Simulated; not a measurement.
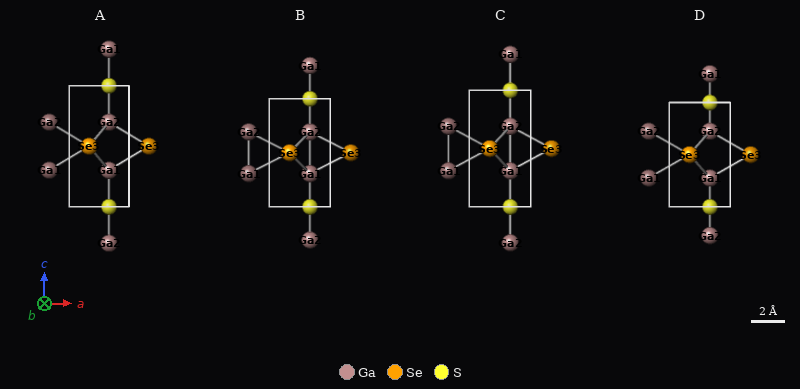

4 geometries from one relaxation of solid Ga$_{2}$SeS (a generated structure, set up in P-6m2) (coarse preliminary run), in shuffled order. A ball-and-stick model of the cell of the calculation, seen along the b axis.

All numbers below come from DFT PBE, scalar-relativistic, plane waves, PAW. Settings: plane-wave cutoff 420 eV; k-point mesh 6 × 6 × 4; occupations gaussian; smearing width 0.1 eV; no spin polarisation; cell and atoms relaxed; force threshold 0.04 eV/Å; at most 70 steps.

> Put them in the order of the run, from the start to the converged end.

D, B, C, A. They are steps 0, 1, 3, 9, at +5.452 eV per cell of the calculation, +0.785 eV per cell of the calculation, +64.9 meV per cell of the calculation relative to the last. Over 6 accepted moves (9 points after the start) the energy falls by 5.452 eV per cell of the calculation. The largest force component goes from 16 to 0.0045 eV/Å. Pressure: 28.85 GPa at the start and 0.10 GPa at the end. The line search rejected the trial step at point 7 of the run, counted from 0. The SCF was repeated twice at an unchanged geometry on a basis and grid sized afresh for the cell, which shifted the energy by 10.8 meV per cell of the calculation at most. The largest moves relative to the cell, 0.19 Å, are those of Ga atoms. Se and S stay in place. The volume changes by +10.9 %, with a = b 4.300 → 4.202 Å (−2.3 %), c 6.348 → 7.369 Å (+16.1 %). Some distances before and after: Ga–S 1.751 → 2.224 Å, Ga–Se 2.861 → 2.832 Å. Bond angles that change, for instance: Ga–Se–Ga 59.6° → 62.1°. The space group stays P-6m2 (No. 187).

Run time: the PBE cell relaxation behind this (4 atoms in its input) took 33 s on one thread of Intel Xeon 6975P-C (Granite Rapids), with a peak memory of 0.43 GiB. Command: `dft run input.yaml --threads 1 --pin off --max-ram 2560MiB --backend cpu --events-out ev --progress --plain --runs-dir out`. The host was shared, so the time is rough. The program was a development build.
